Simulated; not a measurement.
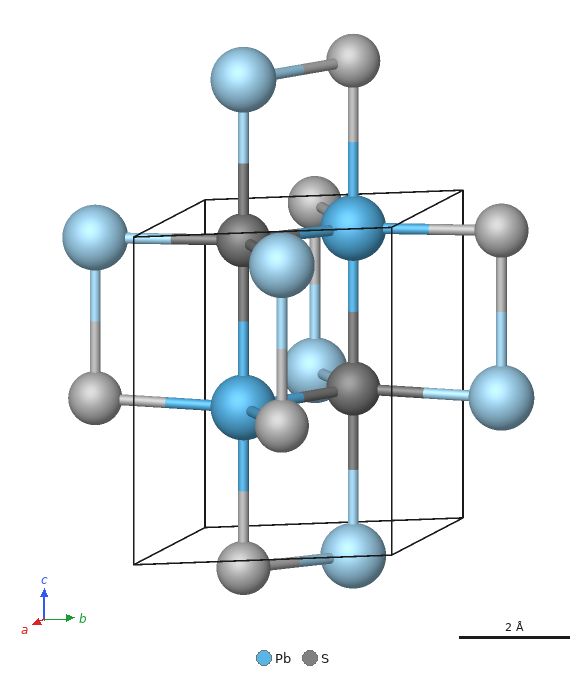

The crystal in a ball-and-stick representation, seen slightly off an axis. The wireframe shows the conventional unit cell. Periodic images bonded to atoms of the box are shown as well, in fainter colours.

PbS, space group P6_3mc (No. 186), a = 4.861 Å, b = 4.861 Å, c = 6.043 Å, α = 90.00°, β = 90.00°, γ = 120.00°. It goes back to a structure type filled with these elements by a generator (whether the compound takes this form wasn't checked). The cell was then strained or its atoms displaced on purpose. The program was used for an electronic-structure calculation on it.

This one geometry was computed with an electronic-structure code (DFT, plane waves, PAW) at three levels of theory: r2SCAN, PBE and HSE06. It was relaxed with r2SCAN and then strained.

How does the band gap change with the level of theory?

PBE: a gap of 1.27 eV, direct; r2SCAN: a gap of 1.56 eV, direct; HSE06: a gap of 1.79 eV, direct.

Collect the results in a table.

| level | cutoff (eV) | k-mesh of the run's cell | gap (eV) | pressure (GPa) |
| --- | --- | --- | --- | --- |
| r2SCAN | 500 | 6×6×4 | 1.56 | 2.4 |
| PBE | 420 | 6×6×4 | 1.27 | 3.2 |
| HSE06 | 420 | 6×6×4 | 1.79 | 2.4 |

Gaps are taken on the k-mesh, the band path or extra points of each run.

Wall time of the runs with 4 atoms in the input: PBE single point, 2.4 s; r2SCAN single point, 5.3 s; HSE06 single point, 1.9 min. They ran on 4 threads (processor not recorded). This isn't a like-for-like benchmark. The program was a development build.
